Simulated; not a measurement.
# The perfect armchair BP nanoribbon (N = 4, H edges), part 2 of 3

Wanted: the relaxed geometry and the bands of the armchair BP nanoribbon (N = 4, H edges).

DFT PBE, plane waves, PAW; relaxation of a wire's period (the session's first sound run).

So far. Step 2 (Relaxing the period): The cell's length comes to 5.603 Å with spin left out.

### 3. Bands of the perfect wire

This step: DFT PBE, plane waves, PAW; bands of a perfect wire.

At the relaxed period the bands are computed along the axis; those that cross an energy going forward count the channels that a perfect wire would open there.

File input.yaml:

```yaml
crystal:
  lattice:
    - [14.223, 0.0, 0.0]
    - [0.0, 7.0, 0.0]
    - [0.0, 0.0, 5.6031104579]
  atoms:
    - { symbol: B, position: [0.330137087, 0.5, 0.002166704] }
    - { symbol: B, position: [0.555865363, 0.5, 0.004291949] }
    - { symbol: P, position: [0.335076509, 0.5, 0.325442895] }
    - { symbol: P, position: [0.55684921, 0.5, 0.337344479] }
    - { symbol: H, position: [0.743589154, 0.5, 0.400181245] }
    - { symbol: H, position: [0.249259144, 0.5, 0.451182046] }
    - { symbol: B, position: [0.444110161, 0.5, 0.504291949] }
    - { symbol: B, position: [0.669838437, 0.5, 0.502166704] }
    - { symbol: P, position: [0.443126314, 0.5, 0.837344479] }
    - { symbol: P, position: [0.664899014, 0.5, 0.825442895] }
    - { symbol: H, position: [0.25638637, 0.5, 0.900181245] }
    - { symbol: H, position: [0.75071638, 0.5, 0.951182046] }
kpoints:
  mp_grid: { grid: [1, 1, 15] }
  band_path: { path: ["Γ", Z], npoints: 90 }
scf:
  occupations: { method: fermi_dirac, width: 0.05 }
hamiltonian:
  xc: pbe
output:
  dos: { e_range: [-5, 4] }
  write_potential: true
  write_density: true
  volumetric_format: npy
```

Run with:

```
dft run input.yaml --threads 4 --pin off --max-ram 16384MiB --backend cpu --events-out ev --progress --plain --runs-dir out
```

Numbers of over 12 decimals in the logs are rounded to 6 here.

The log of the run:

```text
[...]
Crystal: 12 atoms, lattice volume = 557.851 Å³
Basis set: ecut = 420 eV, 10927 PW (Γ)
Bands: 30, of which v1, the nominal top of the filled ones, is band 18 counted from 1 (17 counted from 0)
Symmetry: 4 space group operations
[...]
k-points: 8 of 15 (time reversal used)
[...]
SCF iter   1: F=—  HF=-3709.380662 eV  |F-HF|=—  |Δ(HF+E_count)|=         —  Δρ=1.57e-3  dr2=2.97e-2  ethr=1.77e-3  ⟨swp⟩=9.0  Hψ=1581  notcnv=0  defer=12
[...]
SCF iter   7: F=-3709.393481 eV  HF=-3709.393481 eV  |F-HF|=2.44e-7  |Δ(HF+E_count)|=   2.17e-6  Δρ=2.96e-6  dr2=3.62e-8  ethr=2.78e-10  ⟨swp⟩=16.9  Hψ=1442  notcnv=0
SCF 1 converged in 7 iterations: F = -3709.393481 eV  dr2 = 3.62e-8
[...]
NSCF: frozen V_eff on 91 k-points
WARN: The output density's exchange-correlation potential varies sharply where the density is thin. Do not read a vacuum level from v_tot or v_xc, or from such a field of the output density. On a cell that repeats whose density bears no net charge and no dipole along the vacuum's axis use v_es (v_loc + v_h of the components); under efield.dipole_correction with no amplitude use v_es + v_field, which holds any externa [...]
SCF converged after 7 iterations
Free energy (F): -3709.393481 eV
[...]
Internal energy: -3709.393481 eV  (E = F + TS)
E sigma→0 (E₀):  -3709.393481 eV
Entropy (-TS):   -0.000000 eV (-0.000 meV/atom)
Fermi energy:    -1.874575 eV
[...]
--- Band table (eV; the first three rows and the last of 8) ---
  k-point 0: bands = [... 14 lower, -4.7582, -4.5369, -2.8573, -2.7495, -1.0367, -0.8369, 1.1981, 1.2465, ... 8 higher]
  k-point 1: bands = [... 14 lower, -4.7839, -4.5229, -2.9636, -2.7761, -0.9134, -0.8252, 1.2114, 1.2622, ... 8 higher]
  k-point 2: bands = [... 14 lower, -4.8682, -4.4813, -3.2202, -2.8534, -0.7881, -0.6069, 1.2473, 1.2954, ... 8 higher]
  k-point 7: bands = [... 14 lower, -5.0654, -4.8153, -3.8533, -3.6779, -0.1348, 0.0813, 0.9873, 1.0603, ... 8 higher]
```

Wall time 28 s (4 threads of Arm Neoverse V1, shared host); peak memory 1.2 GiB.

Numbers from this step:

```yaml
band_gap: 1.713 eV
```

The electronic bands at the labelled points (eV, zero at the Fermi level):

```
point  band 15  band 16  band 17  band 18  band 19  band 20  band 21  band 22
    Γ    -2.88    -2.66    -0.98    -0.87     0.84     1.04     3.07     3.12
    Z    -3.07    -3.07    -1.89    -1.89     1.85     1.85     2.89     2.89
```

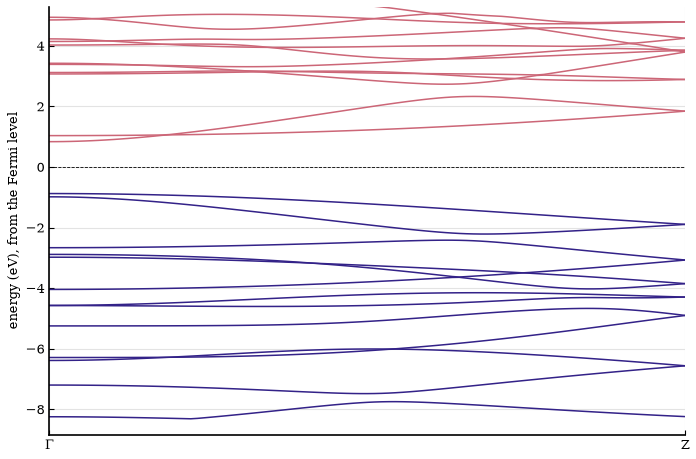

Electronic bands along the path; lines of filled and empty bands in two colours.

The gap is 1.71 eV, with spin left out.

The path shows a direct gap of 1.71 eV (valence top at Γ, conduction bottom at Γ).

### 4. Strain along the wire, period over the relaxed period 0.96, k-mesh 1×1×12

This step: DFT PBE, plane waves, PAW; relaxation at a fixed period.

The period is set to 0.96 times the relaxed one and the atoms relax within it: strain changes bond lengths and angles, which shifts the bands against each other. Against the first PBE run of this kind, the mesh along the wire has 12 points against 15.

The cell differs from the one that the last finished run ended in (c 5.603 → 5.379 Å).

Edit input.yaml of step 3 so:

```diff
@@ -4,3 +4,3 @@
     - [0.0, 7.0, 0.0]
-    - [0.0, 0.0, 5.6031104579]
+    - [0.0, 0.0, 5.3789860396]
   atoms:
@@ -19,3 +19,3 @@
 kpoints:
-  mp_grid: { grid: [1, 1, 15] }
+  mp_grid: { grid: [1, 1, 12] }
   band_path: { path: ["Γ", Z], npoints: 90 }
@@ -25,6 +25,6 @@
   xc: pbe
+relax:
+  max_steps: 40
+  f_tol: 0.02
 output:
-  dos: { e_range: [-5, 4] }
-  write_potential: true
-  write_density: true
-  volumetric_format: npy
+  stress: true
```

The log of the run:

```text
Warning: output.stress: scf.convergence.dr2_threshold = 1e-7 eV (the SCF's general default) is looser than the 1.2e-9 eV advised for a printed stress (1e-10 eV for each atom of the cell: 12). What an SCF threshold leaves in a stress goes as its square root, and in the free energy as the threshold itself, and one threshold admits the most on a small cell: [figures from the program's tests cut] Every solve of this run  [...]
[...]
Crystal: 12 atoms, lattice volume = 535.537 Å³
Basis set: ecut = 420 eV, 10433 PW (Γ), exchange–correlation on 192×96×72 points (8 copies of the dense FFT grid, shifted against one another)
Bands: 30, of which v1, the nominal top of the filled ones, is band 18 counted from 1 (17 counted from 0)
Symmetry: 4 space group operations
[...]
k-points: 7 of 12 (time reversal used)
[...]
SCF iter   1: F=—  HF=-3709.065619 eV  |F-HF|=—  |Δ(HF+E_count)|=         —  Δρ=1.72e-3  dr2=3.74e-2  ethr=1.77e-3  ⟨swp⟩=9.1  Hψ=1394  notcnv=0  defer=17
[...]
SCF iter   6: F=-3709.075863 eV  HF=-3709.075862 eV  |F-HF|=1.68e-6  |Δ(HF+E_count)|=   2.85e-6  Δρ=9.81e-6  dr2=4.99e-7  ethr=2.78e-8  ⟨swp⟩=5.0  Hψ=667  notcnv=0
SCF 1 converged in 6 iterations: F = -3709.075863 eV  dr2 = 4.99e-7
[...]
relax step   1: F+E_penalty+E_count = -3709.07586321 eV  Δ(F+E_penalty+E_count) = +0.000e0 eV  max|allowed force component| = 1.099e0 eV/Å  Δτ_max = 0.0000 Å  (6 SCF iters, dr2 threshold 1.00e-5 eV, accepted)
[...]
SCF iter   5: F=-3709.183797 eV  HF=-3709.183801 eV  |F-HF|=3.96e-6  |Δ(HF+E_count)|=   1.48e-5  Δρ=3.49e-5  dr2=1.02e-5  ethr=2.10e-7  ⟨swp⟩=3.9  Hψ=782  notcnv=0
SCF 2 converged in 5 iterations: F = -3709.183797 eV  dr2 = 1.02e-5
[...]
relax step   2: F+E_penalty+E_count = -3709.18379728 eV  Δ(F+E_penalty+E_count) = -1.079e-1 eV  max|allowed force component| = 5.512e-1 eV/Å  Δτ_max = 0.0554 Å  (5 SCF iters, dr2 threshold 7.54e-5 eV, accepted)
SCF iter   1: F=—  HF=-3709.232797 eV  |F-HF|=—  |Δ(HF+E_count)|=         —  Δρ=3.45e-3  dr2=5.23e-2  ethr=1.63e-3  ⟨swp⟩=4.7  Hψ=610  notcnv=0  defer=38
[...]
SCF iter   5: F=-3709.220720 eV  HF=-3709.220725 eV  |F-HF|=4.61e-6  |Δ(HF+E_count)|=   1.02e-5  Δρ=3.44e-5  dr2=1.07e-5  ethr=5.27e-8  ⟨swp⟩=4.0  Hψ=820  notcnv=0
SCF 3 converged in 5 iterations: F = -3709.220720 eV  dr2 = 1.07e-5
[...]
relax step   3: F+E_penalty+E_count = -3709.22071994 eV  Δ(F+E_penalty+E_count) = -3.692e-2 eV  max|allowed force component| = 5.045e-2 eV/Å  Δτ_max = 0.0572 Å  (5 SCF iters, dr2 threshold 1.90e-5 eV, accepted)
SCF iter   1: F=—  HF=-3709.220941 eV  |F-HF|=—  |Δ(HF+E_count)|=         —  Δρ=1.30e-4  dr2=6.17e-5  ethr=1.13e-6  ⟨swp⟩=2.3  Hψ=495  notcnv=0  defer=38
[...]
SCF iter   5: F=-3709.220945 eV  HF=-3709.220945 eV  |F-HF|=2.43e-9  |Δ(HF+E_count)|=   2.37e-8  Δρ=1.53e-6  dr2=1.40e-8  ethr=2.78e-10  ⟨swp⟩=5.0  Hψ=666  notcnv=0
SCF 4 converged in 5 iterations: F = -3709.220945 eV  dr2 = 1.40e-8
relax step   4: F+E_penalty+E_count = -3709.22094516 eV  Δ(F+E_penalty+E_count) = -2.252e-4 eV  max|allowed force component| = 8.233e-3 eV/Å  Δτ_max = 0.0017 Å  (5 SCF iters, accepted)
[...]
the band table was solved once a step of the walk had ended and its energy, with any forces and stress, was formed, with the checks that follow a solve (1724 applications of the Hamiltonian). They found nothing against the state; the energy, forces and stress were not computed again (output.eigenvalues in the input reference)
[...]
SCF converged after 5 iterations
Free energy (F): -3709.220945 eV
[...]
Internal energy: -3709.220945 eV  (E = F + TS)
E sigma→0 (E₀):  -3709.220945 eV
Entropy (-TS):   -0.000000 eV (-0.000 meV/atom)
Fermi energy:    -1.692080 eV
[...]
--- Forces (eV/Å), atoms counted from 1 ---
  atom   1  B     -0.00823252     0.00000000    -0.00289054
  atom   2  B     -0.00176318     0.00000000    -0.00201215
  atom   3  P     -0.00506029     0.00000000     0.00344459
  atom   4  P      0.00060828     0.00000000     0.00235603
  atom   5  H     -0.00727137     0.00000000     0.00229106
  atom   6  H      0.00672298     0.00000000    -0.00317989
  atom   7  B      0.00176318     0.00000000    -0.00201215
  atom   8  B      0.00823252     0.00000000    -0.00289054
  atom   9  P     -0.00060828     0.00000000     0.00235603
  atom  10  P      0.00506029     0.00000000     0.00344459
  atom  11  H      0.00727137     0.00000000     0.00229106
  atom  12  H     -0.00672298     0.00000000    -0.00317989
  max |Σ_I F_I| component: 1.82e-5 eV/Å
--- Stress (GPa, compression-positive) ---
       -0.011064       0.000000       0.000000
        0.000000       0.253041       0.000000
        0.000000       0.000000       2.574188
  P = ⅓ Tr σ = 0.9387 GPa (9.387 kbar)
--- Band table (eV; the first three rows and the last of 7) ---
  k-point 0: bands = [... 14 lower, -4.5482, -4.4897, -2.6990, -2.5537, -0.8330, -0.6200, 1.0423, 1.3214, ... 8 higher]
  k-point 1: bands = [... 14 lower, -4.5237, -4.5027, -2.7408, -2.7334, -0.6262, -0.6213, 1.0694, 1.3532, ... 8 higher]
  k-point 2: bands = [... 14 lower, -4.5778, -4.4510, -3.1446, -2.8370, -0.6096, -0.1667, 1.1433, 1.4153, ... 8 higher]
  k-point 6: bands = [... 14 lower, -4.8542, -4.8542, -3.7112, -3.7112, 0.0132, 0.0132, 1.3341, 1.3341, ... 8 higher]
--- Relaxed structure (4 steps of the walk, 4 accepted, 0 SCFs on fresh bases) ---
  F+E_penalty+E_count = -3709.22094516 eV   max|allowed force component| = 8.233e-3 eV/Å
  atoms:
    - { symbol: B, position: [0.326466, 0.5, -0.00349112] }
    - { symbol: B, position: [0.556156, 0.5, 0.000412802] }
    - { symbol: P, position: [0.332238, 0.5, 0.329209] }
    - { symbol: P, position: [0.557932, 0.5, 0.339942] }
    - { symbol: H, position: [0.745548, 0.5, 0.382762] }
    - { symbol: H, position: [0.249175, 0.5, 0.471776] }
    - { symbol: B, position: [0.443820, 0.5, 0.500413] }
    - { symbol: B, position: [0.673509, 0.5, 0.496509] }
    - { symbol: P, position: [0.442043, 0.5, 0.839942] }
    - { symbol: P, position: [0.667737, 0.5, 0.829209] }
    - { symbol: H, position: [0.254427, 0.5, 0.882762] }
    - { symbol: H, position: [0.750801, 0.5, 0.971776] }
```

It took 31 s on 4 threads; peak memory 1.2 GiB.

Relaxation path:

```
step  energy less that of the first step (eV)  largest force component (eV/Å)
   1                                   0.0000                          1.0987
   2                                  -0.1079                          0.5512
   3                                  -0.1449                          0.0505
   4                                  -0.1451                          0.0082
```

The run keeps the 4 symmetry operations that it works with, so distortions that break them were not tested.

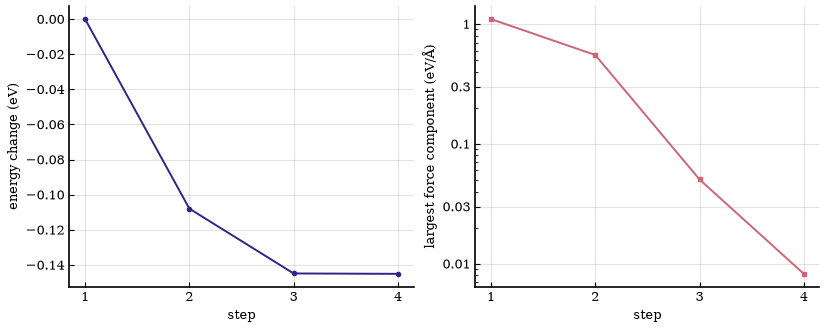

Energy and largest force along the relaxation.

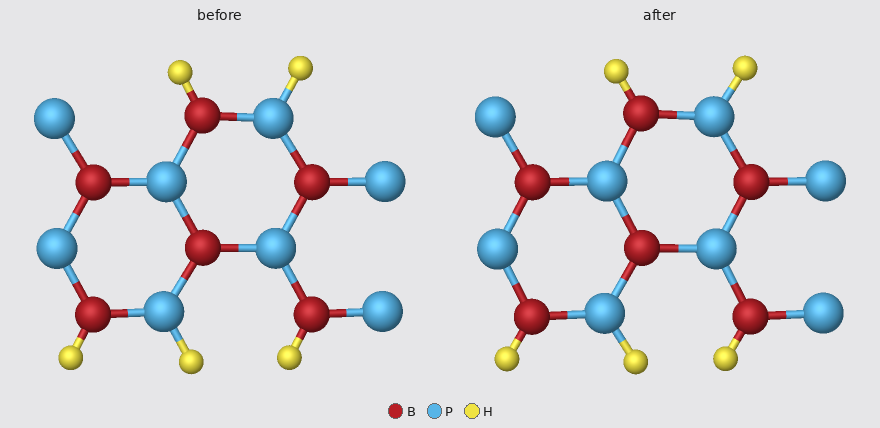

Before and after, at one scale.

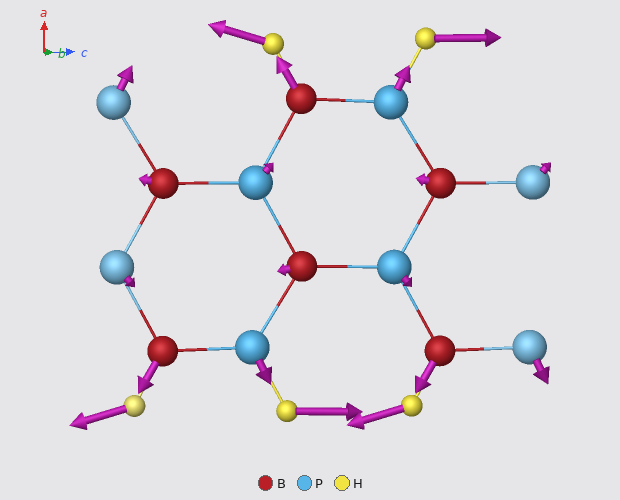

Displacements in the relaxation, exaggerated; the longest in the cell stands for 0.11 Å. Some periodic images of atoms are drawn too.

The atoms that moved most (Å):

```
atom      dx     dy      dz  length
  H6  -0.001  0.000   0.111   0.111
 H12   0.001  0.000   0.111   0.111
 H11  -0.028  0.000  -0.094   0.098
  H5   0.028  0.000  -0.094   0.098
  B1  -0.052  0.000  -0.030   0.060
  B8   0.052  0.000  -0.030   0.060
 P10   0.040  0.000   0.020   0.045
  P3  -0.040  0.000   0.020   0.045
```

Final coordinates:

```xyz
12
Lattice="14.2230 0.0000 0.0000 0.0000 7.0000 0.0000 0.0000 0.0000 5.3790" Properties=species:S:1:pos:R:3
B     4.6433    3.5000   -0.0188
B     7.9102    3.5000    0.0022
P     4.7254    3.5000    1.7708
P     7.9355    3.5000    1.8285
H    10.6039    3.5000    2.0589
H     3.5440    3.5000    2.5377
B     6.3124    3.5000    2.6917
B     9.5793    3.5000    2.6707
P     6.2872    3.5000    4.5180
P     9.4972    3.5000    4.4603
H     3.6187    3.5000    4.7484
H    10.6786    3.5000    5.2272
```

Numbers from this step:

```yaml
band_gap: 1.721 eV
```

The electronic bands at the labelled points (eV, zero at the Fermi level):

```
point  band 15  band 16  band 17  band 18  band 19  band 20  band 21  band 22
    Γ    -2.86    -2.80    -1.01    -0.86     0.86     1.07     2.73     3.01
    Z    -3.16    -3.16    -2.02    -2.02     1.71     1.71     3.03     3.03
```

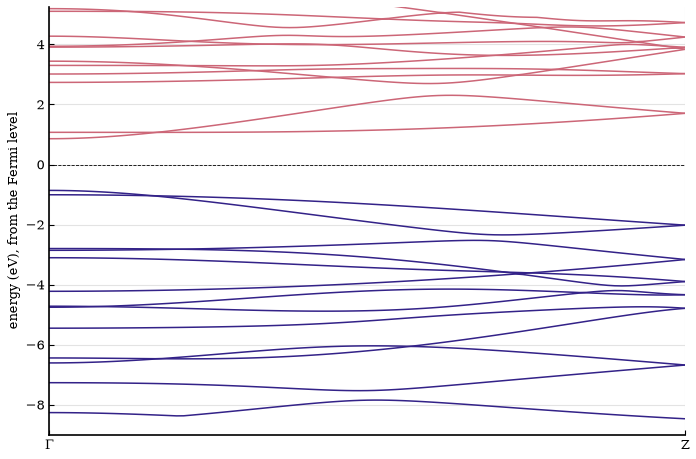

Electronic bands along the path; lines of filled and empty bands in two colours.

The gap is 1.72 eV, against 1.71 eV under PBE at the relaxed period.

### 5. At a strained period, period over the relaxed period 0.98, k-mesh 1×1×11

The period is set to 0.98 times the relaxed one and the atoms relax within it: strain changes bond lengths and angles, which shifts the bands against each other. Against the first PBE run of this kind, the mesh along the wire has 11 points against 15.

The cell differs from the one that the last finished run ended in (c 5.379 → 5.491 Å).

Edit input.yaml of step 4 so:

```diff
@@ -4,3 +4,3 @@
     - [0.0, 7.0, 0.0]
-    - [0.0, 0.0, 5.3789860396]
+    - [0.0, 0.0, 5.4910482488]
   atoms:
@@ -19,3 +19,3 @@
 kpoints:
-  mp_grid: { grid: [1, 1, 12] }
+  mp_grid: { grid: [1, 1, 11] }
   band_path: { path: ["Γ", Z], npoints: 90 }
```

The log of the run:

```text
[...]
Crystal: 12 atoms, lattice volume = 546.694 Å³
Basis set: ecut = 420 eV, 10683 PW (Γ), exchange–correlation on 192×96×80 points (8 copies of the dense FFT grid, shifted against one another)
Bands: 30, of which v1, the nominal top of the filled ones, is band 18 counted from 1 (17 counted from 0)
Symmetry: 4 space group operations
[...]
- { symbol: H, position: [0.744655, 0.500000, 0.391522] }
    - { symbol: H, position: [0.249393, 0.500000, 0.461921] }
    - { symbol: B, position: [0.444077, 0.500000, 0.502258] }
    - { symbol: B, position: [0.671709, 0.500000, 0.499323] }
    - { symbol: P, position: [0.442532, 0.500000, 0.838344] }
    - { symbol: P, position: [0.666244, 0.500000, 0.827241] }
    - { symbol: H, position: [0.255321, 0.500000, 0.891522] }
    - { symbol: H, position: [0.750583, 0.500000, 0.961921] }
[key lines of the parts left out:]
SCF converged after 4 iterations
Free energy (F): -3709.352268 eV
Fermi energy:    -1.803317 eV
P = ⅓ Tr σ = 0.4875 GPa (4.875 kbar)
```

The job ended after 33 s (4 threads; peak memory 1.2 GiB).

Step by step:

```
step  energy less that of the first step (eV)  largest force component (eV/Å)
   1                                   0.0000                          0.4727
   2                                  -0.0257                          0.2427
   3                                  -0.0340                          0.0200
   4                                  -0.0340                          0.0204
   5                                  -0.0341                          0.0023
```

Forces are held to the 4 operations that the run works with; a distortion that breaks them can't arise in this run.

The atoms that moved most (Å):

```
atom      dx     dy      dz  length
 H12  -0.002  0.000   0.059   0.059
  H6   0.002  0.000   0.059   0.059
 H11  -0.015  0.000  -0.048   0.050
  H5   0.015  0.000  -0.048   0.050
  B1  -0.027  0.000  -0.016   0.031
  B8   0.027  0.000  -0.016   0.031
 P10   0.019  0.000   0.010   0.022
  P3  -0.019  0.000   0.010   0.022
```

Final coordinates:

```xyz
12
Lattice="14.2230 0.0000 0.0000 0.0000 7.0000 0.0000 0.0000 0.0000 5.4910" Properties=species:S:1:pos:R:3
B     4.6689    3.5000   -0.0037
B     7.9065    3.5000    0.0124
P     4.7467    3.5000    1.7969
P     7.9285    3.5000    1.8579
H    10.5912    3.5000    2.1499
H     3.5471    3.5000    2.5364
B     6.3161    3.5000    2.7579
B     9.5537    3.5000    2.7418
P     6.2941    3.5000    4.6034
P     9.4760    3.5000    4.5424
H     3.6314    3.5000    4.8954
H    10.6755    3.5000    5.2820
```

The electronic bands at the labelled points (eV, zero at the Fermi level):

```
point  band 15  band 16  band 17  band 18  band 19  band 20  band 21  band 22
    Γ    -2.82    -2.74    -0.92    -0.91     0.87     1.07     2.93     3.09
    Z    -3.10    -3.10    -1.94    -1.94     1.80     1.80     2.99     2.99
```

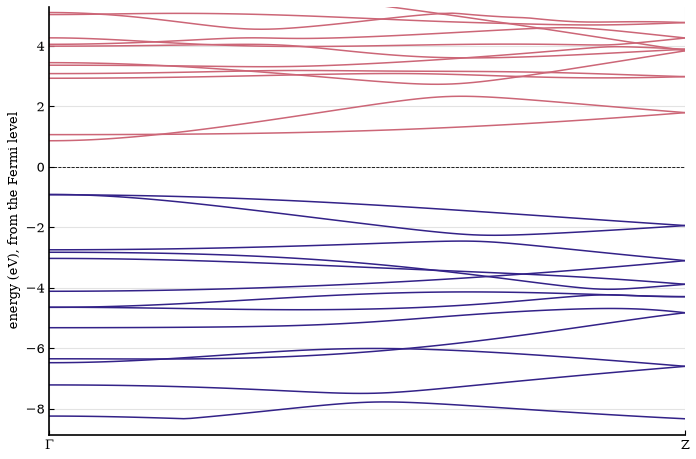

Electronic bands along the path; lines of filled and empty bands in two colours.

The gap is 1.77 eV, against 1.71 eV under PBE at the relaxed period.

[end of part 2 of 3]

[Logs are printed without paths, hosts, clocks, repeated set-up lines and the standing remarks that a program may print on its own settings, such as how far it seeks lower states.]

[Hosts, paths, dates, database ids (printed as entryN), source tags and the programs' standing remarks are cut or masked in the printed files.]
